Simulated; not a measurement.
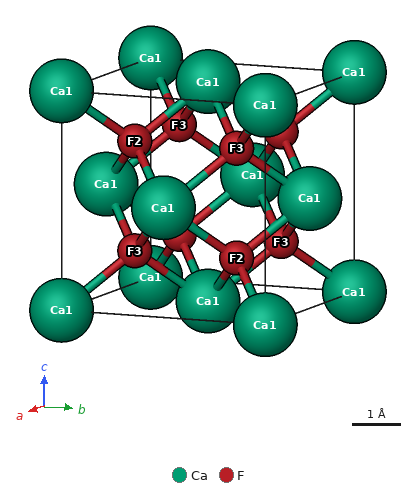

Fig. 1: The input geometry (ball-and-stick view of the cell 4 times as large as that of the calculation, set on its symmetry axes, seen slightly off an axis; atoms are numbered from 1 in the order of the input). An atom can appear more than once, as a periodic image.

# Band-structure calculation, with input and output: CaF2

The run: band-structure calculation of CaF2 (Fm-3m, 3 atoms in the cell). Method and program: DFT, r2SCAN, PAW with the program's default frozen-core files, scalar-relativistic, no spin polarisation.

Its volume is 0.62 times that of the source entry. It belongs to a series of runs on one base structure; here: volume scaled by 0.62, PAW files. Figures and captions count atoms from 1; the log counts them from 0 in places.

## The input
```yaml
crystal:
  lattice:
    - [0.0, 2.3190055542, 2.3190055542]
    - [2.3190055542, 0.0, 2.3190055542]
    - [2.3190055542, 2.3190055542, 0.0]
  atoms:
    - { symbol: Ca, position: [0.0, 0.0, 0.0] }
    - { symbol: F, position: [0.25, 0.25, 0.25] }
    - { symbol: F, position: [0.75, 0.75, 0.75] }
kpoints:
  mp_grid: { grid: [11, 11, 11] }
  band_path:
    path:
      - [0.0, 0.0, 0.0]
      - [0.5, 0.0, 0.5]
      - [0.625, 0.25, 0.625]
      - [0.375, 0.375, 0.75]
      - [0.0, 0.0, 0.0]
      - [0.5, 0.5, 0.5]
      - [0.5, 0.25, 0.75]
      - [0.5, 0.0, 0.5]
    npoints: 8
scf:
  occupations: { method: fermi_dirac, width: 0.1 }
hamiltonian:
  xc: r2scan
  pseudopotentials: { kind: paw }
output:
  forces: true
  stress: true
  eigenvalues: true
  populations: true
  dos: { projected: true, de: 0.2, e_range: [-14, 8] }
```

Launched with:
```bash
dft run input.yaml --threads 1 --pin off --max-ram 3072MiB --backend cpu --events-out ev --progress --plain --runs-dir out
```

## Output
```
Engine: dft, aarch64-unknown-linux-gnu
Pseudopotentials: kind: paw
Pseudopotential: Ca, paw, valence charge 10, recommended cutoff 500 eV (meta_gga), Ca.paw
Pseudopotential: F, paw, valence charge 7, recommended cutoff 500 eV (meta_gga), F.paw
Functional definition: r2SCAN
  parameter k0 = 0.174
  parameter k1 = 0.065
  parameter a1 = 4.9479
  exchange = r2scan_x(k0 = k0, k1 = k1, a1 = a1)
  correlation = r2scan_c
Crystal: 3 atoms, lattice volume = 24.942 Å³
Basis set: ecut = 500 eV, 609 PW (Γ), exchange–correlation on 96×96×96 points (64 copies of the dense FFT grid, shifted against one another)
Bands: 16, of which v1, the nominal top of the filled ones, is band 12 counted from 1 (11 counted from 0)
Symmetry: 48 space group operations
Space group: Fm-3m (ITA 225), of the structure as read, at distance tolerance 2.9e-5 Å
k-points: 56 of 1331
Non-local potential: Ca, projectors of the file, l = 0: 3, l = 1: 2, l = 2: 2
Non-local potential: F, projectors of the file, l = 0: 2, l = 1: 2, l = 2: 1
PAW form: soft (Blöchl's): semilocal exchange-correlation on the pseudo side does not see the compensation charge
PAW frozen core: Ca, regenerated for the run's functional (the file was generated under x = pbe(κ = 0.804, μ = 0.2195149727645171), c = pbe(β = 0.06672455060314922))
PAW frozen core: F, regenerated for the run's functional (the file was generated under x = pbe(κ = 0.804, μ = 0.2195149727645171), c = pbe(β = 0.06672455060314922))
PAW one-centre angular grid: Ca, 302 points (default); XC on 160 Gauss nodes
PAW one-centre angular grid: F, 302 points (default); XC on 160 Gauss nodes
Initial density: superposition of atomic densities (neutral atoms: chi_scale 0, normalization atom), corrected by the library's trained network
Initial wavefunctions: pseudopotential atomic-orbital guess
Functional: x = r2scan, c = r2scan; τ floored in thin density (d = 2e-4 eV/Å³)
SCF iter   1: F=—  HF=-3444.103073 eV  |F-HF|=—  |Δ(HF+E_count)|=         —  Δρ=1.29e-2  dr2=3.76e-2  dr2_τ=2.00e-1  ethr=1.77e-3  ⟨swp⟩=6.3  Hψ=5837  notcnv=0
preconditioner: auto → none  [insulator: Δε(μ)=10.429 eV  Ē_g=24.786 eV  σ=0.100 eV  W_gap=1.00  n_scr=14 (ndim 8)  ℏωp=36.4 eV  f_vac=0.054  D(μ)=0.00/eV (n_scr^D=0)  ε∞_Penn≈3.2]
SCF iter   2: F=—  HF=-3444.261983 eV  |F-HF|=—  |Δ(HF+E_count)|=   1.59e-1  Δρ=6.02e-3  dr2=2.32e-3  dr2_τ=1.12e-3  ethr=1.56e-4  ⟨swp⟩=2.1  Hψ=2209  notcnv=0
SCF iter   3: F=—  HF=-3444.262448 eV  |F-HF|=—  |Δ(HF+E_count)|=   4.65e-4  Δρ=2.25e-3  dr2=4.46e-4  dr2_τ=1.26e-4  ethr=9.69e-6  ⟨swp⟩=2.0  Hψ=1252  notcnv=0
SCF iter   4: F=—  HF=-3444.262686 eV  |F-HF|=—  |Δ(HF+E_count)|=   2.38e-4  Δρ=1.03e-3  dr2=8.23e-5  dr2_τ=2.48e-5  ethr=1.86e-6  ⟨swp⟩=1.0  Hψ=896  notcnv=0
SCF iter   5: F=—  HF=-3444.262716 eV  |F-HF|=—  |Δ(HF+E_count)|=   2.95e-5  Δρ=2.21e-4  dr2=3.63e-6  dr2_τ=9.28e-7  ethr=3.43e-7  ⟨swp⟩=2.9  Hψ=1636  notcnv=0
SCF iter   6: F=-3444.262717 eV  HF=-3444.262717 eV  |F-HF|=1.11e-8  |Δ(HF+E_count)|=   7.32e-7  Δρ=2.27e-5  dr2=4.26e-8  dr2_τ=1.07e-8  ethr=4.17e-10  ⟨swp⟩=4.2  Hψ=4714  notcnv=0
SCF 1 converged in 6 iterations: F = -3444.262717 eV  dr2 = 4.26e-8
  greatest PAW one-centre occupation: 1.001 electrons in one spin orbital (limit 2), on the Ca atom at site 0 (counted from 0), in its partial waves of l = 1
NSCF: frozen V_eff on 57 k-points
SCF converged after 6 iterations
Free energy (F): -3444.262717 eV
Harris-Foulkes:  -3444.262717 eV  (|F-HF|=1.11e-8)
Internal energy: -3444.262717 eV  (E = F + TS)
E sigma→0 (E₀):  -3444.262717 eV
Fermi energy:    14.117190 eV
--- Per-component energies (eV) ---
  E_band       = -57.762385
  E_kinetic    = 724.942635
  E_local      = -1379.584730  (includes V_loc(G=0)·N_el)
  E_nonlocal   = 213.049398
  E_hartree    = 499.142347
  E_xc         = -303.664838
  E_vxc        = -436.736244  (∫ρ·V_xc dr)
  E_paw        = -1274.287828  (= ΣΔE_a)
  E_vpaw       = -205.357414  (= ΣTr[D̂ρ^β])
  E_aug_tail   = 0.002185  (compensation charges beyond the density's cutoff)
  E_vtau       = 27.633011  (kinetic-family band-sum trace: ∫τ·v_τ [+ j·A + Jᵃ·Aᵃ] dr)
  E_ewald      = -1923.578438
  E_core_change = -0.283448  (= ΣΔE_core)
  E_smearing   = -0.000000  (= −TS)
  E_closure    = -0.000000  (closes the sum)
  Σ components = -3444.262717   (vs F -3444.262717, Δ=0.00e0)
--- Forces (eV/Å), atoms counted from 1 ---
  atom   1  Ca    -0.00000000    -0.00000000    -0.00000000
  atom   2  F     -0.00000000    -0.00000000     0.00000000
  atom   3  F     -0.00000000     0.00000000    -0.00000000
  max |Σ_I F_I| component: 4.16e-17 eV/Å
--- Stress (GPa, compression-positive) ---
      124.911592      -0.000000       0.000000
        0.000000     124.911592      -0.000000
       -0.000000      -0.000000     124.911592
  P = ⅓ Tr σ = 124.9116 GPa (1249.116 kbar)
--- Band table (eV; the first three rows and the last of 56) ---
  k-point 0: bands = ["-26.5855", "-13.1809", "-11.8450", "-6.2652", "-6.2652", "-6.2652", "4.7445", "4.7445", "4.7445", "8.7325", "8.7325", "8.7325", "20.4427", "20.6291", "20.6291", "25.7662"]
  k-point 1: bands = ["-26.5524", "-13.2857", "-11.9130", "-6.2909", "-6.2909", "-6.1813", "4.8339", "4.8339", "4.9719", "8.5802", "8.6643", "8.6643", "20.6922", "20.7005", "20.7005", "25.5687"]
  k-point 2: bands = ["-26.4619", "-13.5430", "-12.1220", "-6.3587", "-6.3587", "-5.9340", "5.0724", "5.0724", "5.5628", "8.2063", "8.4930", "8.4930", "20.8735", "20.8735", "21.2334", "25.1988"]
  k-point 55: bands = ["-25.9955", "-14.0331", "-13.8062", "-7.0563", "-5.6525", "-5.2652", "5.2842", "5.9977", "7.4797", "7.5660", "8.4511", "8.7738", "19.5692", "21.9648", "23.2154", "23.4324"]
--- Löwdin populations: 3 sites ---
  site symbol       q [e]
     0     Ca      8.2206
     1      F      7.7605
     2      F      7.7605
  spilling = 0.010766 (of n_electrons = 24.000000)
```

## File populations.tsv
```
# site	symbol	l	j	q
# orbitals = lowdin
# n_electrons = 24.000000
# spilling = 0.010766
0	Ca	0_3S	-	1.964406
0	Ca	0_4S	-	0.277558
0	Ca	1_3P	-	5.978598
1	F	0_2S	-	1.916928
1	F	1_2P	-	5.843599
2	F	0_2S	-	1.916928
2	F	1_2P	-	5.843599
```

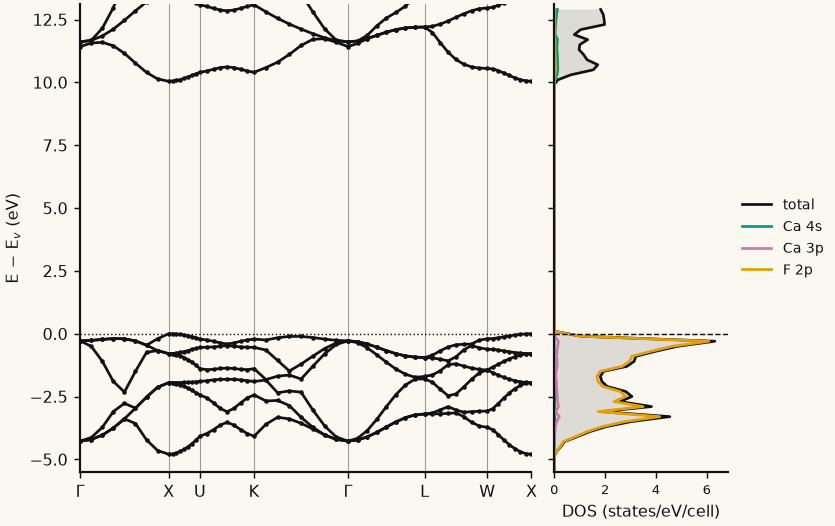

Fig. 2: Band structure along Γ–X–U–K–Γ–L–W–X and density of states (projected on Löwdin-orthogonalised atomic shells), with energies from the valence-band top. There is a gap of 10.04 eV on this path, direct, at X.

## Key numbers

- outcome: converged
- space group (tolerance 0.01 Å): Fm-3m (225)
- electrons treated: 24
- free energy: −3444.2627 eV
- Fermi energy: 14.117 eV
- gap on the k-point mesh: 10.12 eV
- pressure: 124.91 GPa
- largest force (length of the vector): under 0.001 eV/Å
- hardware: 1 thread of Arm Neoverse V1, 24 GiB of memory available, shared host
- wall time: 5 s
- peak memory: 0.35 GiB

## Remarks

The cell is under a pressure of 125 GPa at this level, so it is not at its volume of zero pressure.
